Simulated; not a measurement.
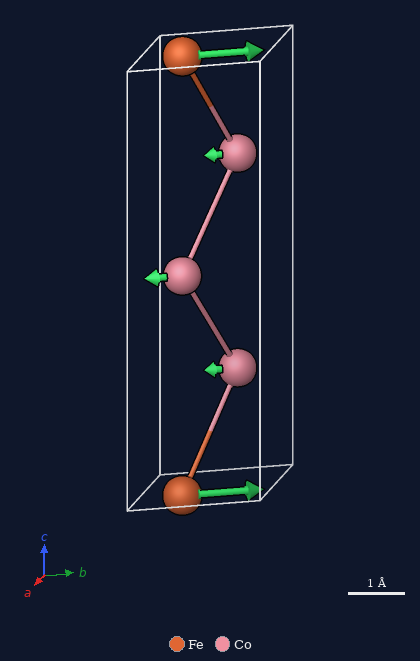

The lowest optical mode of crystalline FeCo3 (a generated structure), space group P-6m2 (No. 187), at the zone centre. Displacements are drawn as green arrows; their common scale and sign are arbitrary. A ball-and-stick model of the cell of the calculation, seen slightly off an axis.

The calculation used DFT PBE, scalar-relativistic, plane waves, PAW.

Input
```yaml
crystal:
  lattice:
    - [2.4964208285, 0.0, 0.0]
    - [-1.2482104142, 2.161963856, 0.0]
    - [0.0, 0.0, 8.2245439613]
  atoms:
    - { symbol: Fe, position: [0.6666666667, 0.3333333333, 0.0], spin: 2.66 }
    - { symbol: Co, position: [0.3333333333, 0.6666666667, 0.7444288784], spin: 1.87 }
    - { symbol: Co, position: [0.3333333333, 0.6666666667, 0.2555711216], spin: 1.87 }
    - { symbol: Co, position: [0.6666666667, 0.3333333333, 0.5], spin: 1.84 }
basis:
  ecutwfc: 420
kpoints:
  mp_grid: { grid: [24, 24, 6] }
hamiltonian:
  xc: pbe
scf:
  occupations: { method: gaussian, width: 0.2 }
output:
  eigenvalues: true
  populations: true
magnetization:
  spin_polarized: true
phonons:
  method: dfpt
  eigenvectors: true
```

Launched with:
```bash
dft run input.yaml --threads 4 --pin off --max-ram 8192MiB --backend cpu --events-out ev --progress --plain --runs-dir out
```

The frequencies depend somewhat on the k-mesh and the smearing.

Q: Is this crystal at a minimum with respect to the drawn distortion?

A: Yes: this softest mode has a real frequency, and so have all others here. That speaks for this wave vector alone: the rest of the zone wasn't checked in this run. This is the E′ mode (doubly degenerate; one member of the set is drawn) at 53 cm⁻¹, the lowest optical level, infrared- and Raman-active by symmetry. The Fe sublattice moves against the Co (1f) and Co (2h) sublattices, along b; the kinetic energy is shared as Fe 76 %, Co 24 %. The crystal is a metal, so free carriers screen the infrared response.

Cost: the PBE phonon run behind this took 16 min of wall time on 4 threads of Intel Xeon 6975P-C (Granite Rapids), with a peak memory of 5.8 GiB. The host was shared, and the program was a development build.
